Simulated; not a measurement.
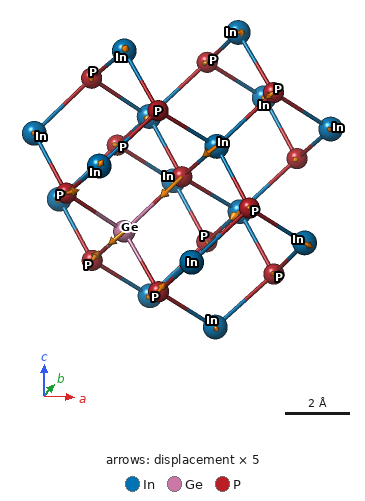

A relaxation of a defect cell of composition In31GeP32 (cell charge −1). The starting structure is drawn; orange arrows show the displacements, 5 times their true length.

The picture is a ball-and-stick view of the atoms within 5.0 Å of the atom that moves most (axes of the cell of the calculation (origin shifted)), seen slightly off an axis.

Method: DFT, PBEsol, PAW, plane waves. Settings: plane-wave cutoff 420 eV; k-point mesh 1 × 1 × 1; mesh shifted by (0.25, 0.25, 0.25); no spin polarisation; atoms relaxed in a fixed cell; force threshold 0.03 eV/Å; at most 80 steps.

Q: Which element moves most?

A: Phosphorus: up to 0.20 Å, against 0.14 Å for germanium.

Q: What happened in the run?

A: The energy falls by 0.517 eV per cell of the calculation in 3 geometry steps. The largest force component goes from 0.66 to 0.018 eV/Å. The atom that moves furthest is a P atom (0.20 Å along [−1 −1 −1]). By element the largest moves are P 0.20 Å, Ge 0.14 Å, In 0.12 Å. The cell doesn't change. Some distances before and after: Ge–P 2.562 → 2.477 Å, In–P 2.630 → 2.548 Å, In–P 2.469 → 2.549 Å, In–P 2.499 → 2.563 Å. Bond angles that change, for instance: P–Ge–P 109.1° → 114.3°, P–Ge–P 109.6° → 114.4°, P–Ge–P 108.7° → 103.9°. The run took 6.7 s on 1 × NVIDIA GB300 Max-Q with 8 threads of Arm Neoverse-V2, peak memory 2.1 GiB.

Limits of the set-up: the cell is charged, on a uniform background, and energies carry no finite-size correction.
